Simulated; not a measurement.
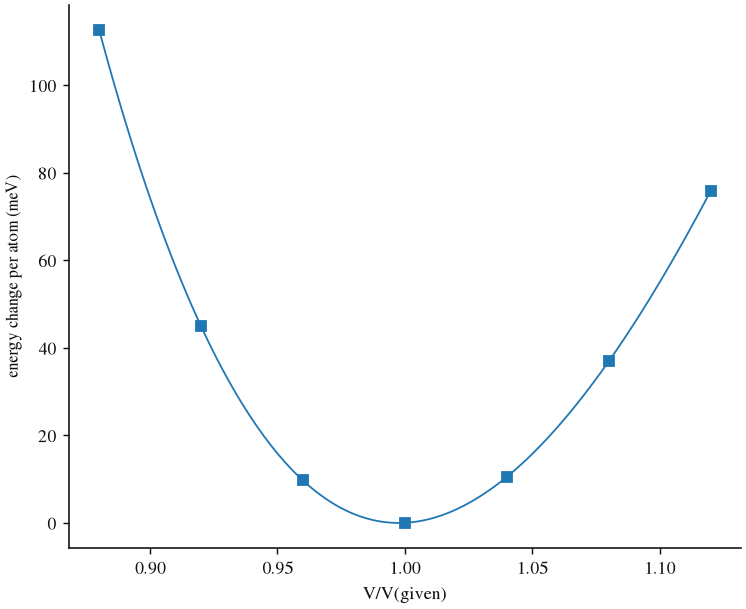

Plotted: energy change per atom against V/V(given).

Method: plane-wave DFT, scalar-relativistic PAW made under PBE with cores redone for the functional, no dispersion; the given relaxed cell is scaled uniformly, energy at zero smearing counts from the unscaled cell, pressure at the given Fermi-Dirac smearing is positive in compression. Level: RPBE, no spin polarisation.

For which of these solids was it computed?
A. Ni, P6_3/mmc (No. 194), 11.2 Å³/atom
B. P, P6_3/mmc (No. 194), 15.4 Å³/atom
C. Ca, P6_3/mmc (No. 194), 44.6 Å³/atom

A, Ni: energy change per atom from 0 meV to 113 meV, V0 11.18 Å³/atom, B0 181 GPa. The others give: P, energy change per atom from 0.00 meV to 77.39 meV, V0 15.39 Å³/atom, B0 87.1 GPa; Ca, energy change per atom from 0.00 meV to 38.55 meV, V0 44.56 Å³/atom, B0 16.1 GPa.

For Ni, limits of the calculation: held non-magnetic: a magnetic state may lie lower.

Timing: 21 timed runs behind this (RPBE equation of state; inputs of 2 to 4 atoms) took 0.54 to 5.7 s of wall time each (median 1.5 s), on 2 threads of various AMD EPYC, Arm Neoverse and Intel Xeon processors. The hosts were shared, so the times are rough. The program was a development build.
